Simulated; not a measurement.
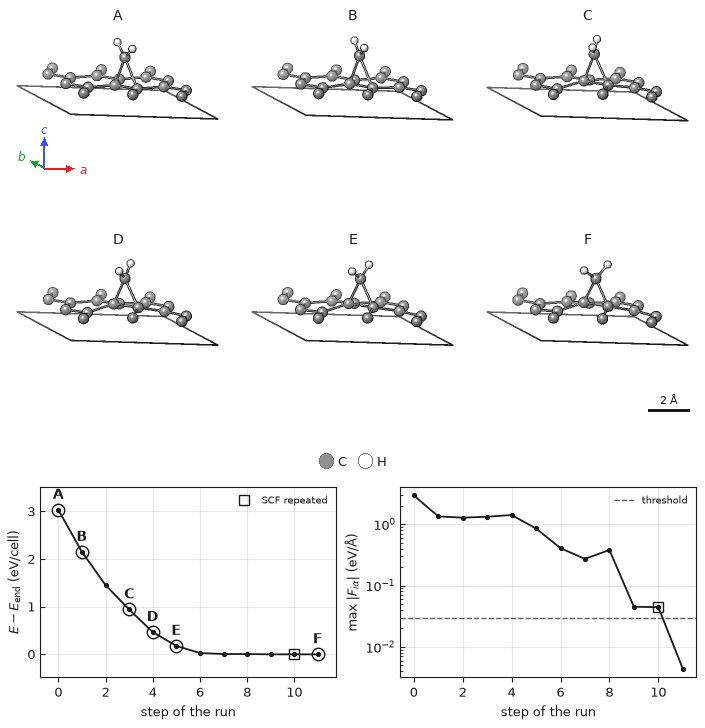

Frames of a relaxation of a slab of composition H2C19, marked on the history of the run. A ball-and-stick model of the cell of the calculation, outlined in the plane, without the vacuum (origin shifted), seen slightly off an axis.

It is CH2 on graphene monolayer, set down by a guess. The run was meant to prepare an end point of a later path (molecule hop) calculation, from a guessed geometry; whether the relaxed structure still is that end point isn't judged here.

These are results of an electronic-structure code, DFT PBE-D3(BJ), scalar-relativistic, plane waves, PAW, not measurements. Set-up: plane-wave cutoff 420 eV; k-point mesh 2 × 2 × 1; occupations gaussian; smearing width 0.02 eV; no spin polarisation; atoms relaxed in a fixed cell; force threshold 0.03 eV/Å; at most 60 steps.

Describe the path.

An H atom moves most relative to the structure's centre: 1.05 Å at 82° to the normal (+c side). By element the largest moves are H 1.05 Å, C 0.34 Å. The cell doesn't change. Near-neighbour distances that change, for instance: C–C 1.715 → 1.516 Å, C–C 1.424 → 1.542 Å, C–C 1.424 → 1.468 Å, C–C 1.560 → 1.516 Å. Among the angles between lasting bonds that change: C–C–H 152.3° → 116.6°, C–C–H 93.4° → 116.6°, C–C–H 137.9° → 116.6°. The energy falls by 3.032 eV per cell of the calculation in 10 accepted moves (11 points after the start). The largest force component goes from 2.9 to 0.0044 eV/Å. 1 step only repeated the SCF at the same geometry. The run took of the order of 40 core-seconds on a shared host. From step 0 to 1: an H atom moves most (0.19 Å), energy −0.882 eV per cell of the calculation. From step 1 to 3: an H atom moves most (0.38 Å), energy −1.208 eV per cell of the calculation. From step 3 to 4: an H atom moves most (0.20 Å), energy −0.475 eV per cell of the calculation. From step 4 to 5: an H atom moves most (0.20 Å), energy −0.290 eV per cell of the calculation. From step 5 to 11: an H atom moves most (0.27 Å), energy −0.177 eV per cell of the calculation.

```json
{"step": "0", "E − E(0), meV/atom": "0.00", "largest force component, eV/Å": "2.9375", "note": ""}
{"step": "1", "E − E(0), meV/atom": "-42.02", "largest force component, eV/Å": "1.3395", "note": ""}
{"step": "2", "E − E(0), meV/atom": "-75.21", "largest force component, eV/Å": "1.2748", "note": ""}
{"step": "3", "E − E(0), meV/atom": "-99.53", "largest force component, eV/Å": "1.3208", "note": ""}
{"step": "4", "E − E(0), meV/atom": "-122.13", "largest force component, eV/Å": "1.4082", "note": ""}
{"step": "5", "E − E(0), meV/atom": "-135.94", "largest force component, eV/Å": "0.8502", "note": ""}
{"step": "6", "E − E(0), meV/atom": "-143.05", "largest force component, eV/Å": "0.4063", "note": ""}
{"step": "7", "E − E(0), meV/atom": "-144.08", "largest force component, eV/Å": "0.2718", "note": ""}
{"step": "8", "E − E(0), meV/atom": "-144.10", "largest force component, eV/Å": "0.3792", "note": ""}
{"step": "9", "E − E(0), meV/atom": "-144.39", "largest force component, eV/Å": "0.0452", "note": ""}
{"step": "10", "E − E(0), meV/atom": "-144.39", "largest force component, eV/Å": "0.0444", "note": "same geometry, SCF repeated"}
{"step": "11", "E − E(0), meV/atom": "-144.39", "largest force component, eV/Å": "0.0044", "note": ""}
```

Limits of the set-up: the periodic images lie only 7.4 Å apart, so the values are limited by the cell's size.
